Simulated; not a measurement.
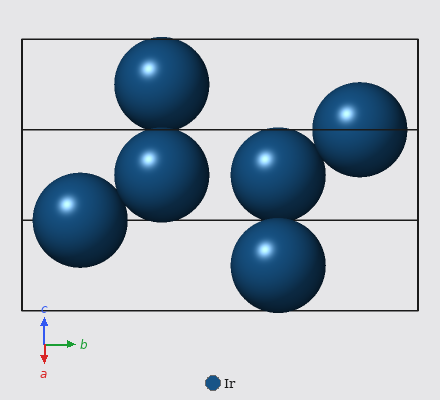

Ir (Cmcm, No. 63): a calculation's starting geometry; the starting structure was generated, so it need not be a known form of this composition.

```yaml
crystal:
  lattice:
    - [2.63600, 0.00000, 0.00000]
    - [0.00000, 6.43815, 0.00000]
    - [0.00000, 0.00000, 3.54539]
  atoms:
    - { symbol: Ir, position: [0.50000, 0.85301, 0.75000] }
    - { symbol: Ir, position: [0.00000, 0.64699, 0.25000] }
    - { symbol: Ir, position: [0.00000, 0.35301, 0.75000] }
    - { symbol: Ir, position: [0.50000, 0.14699, 0.25000] }
```

Q: What will an integrated-DPC-like image along [201] show? Simulated as the projected potential of neutral atoms (B = 0.3 Å²) blurred by a 0.52 Å probe, the thin-sample limit of integrated differential phase contrast. The display is stretched by a gamma of 0.65; percentages refer to the linear signal. Shot noise was added.

A: The columns repeat on a centred rectangular net of 1.47 × 6.44 Å (plane group c2mm). All columns are alike (Ir). The shortest distance between visible columns is 1.47 Å in projection. Along the beam the structure repeats every 6.35 Å (by the cell; the image doesn't show it).

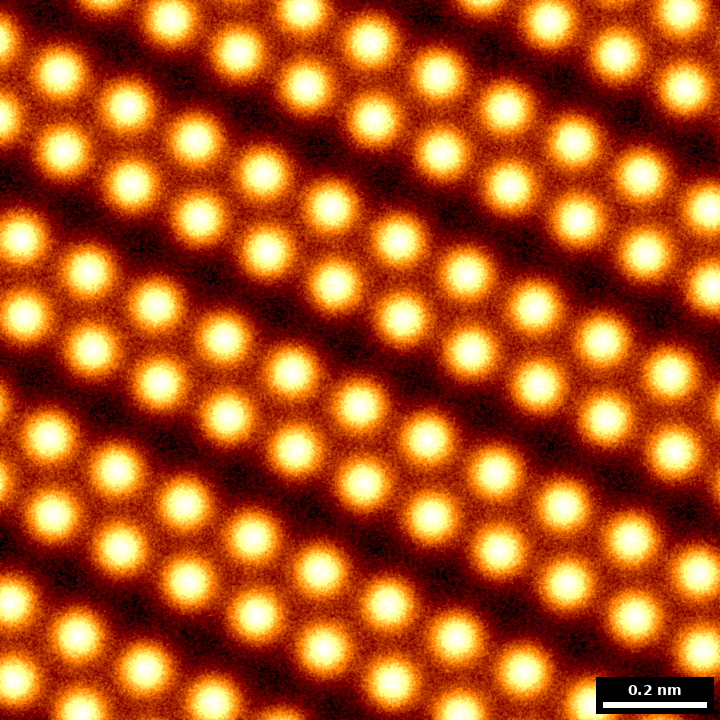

The simulated image.

Cost: the calculation behind this (2 atoms in its input) took 24 s of wall time on 2 threads of Arm Neoverse V2. The host was shared, so the time is rough. The program was a development build.
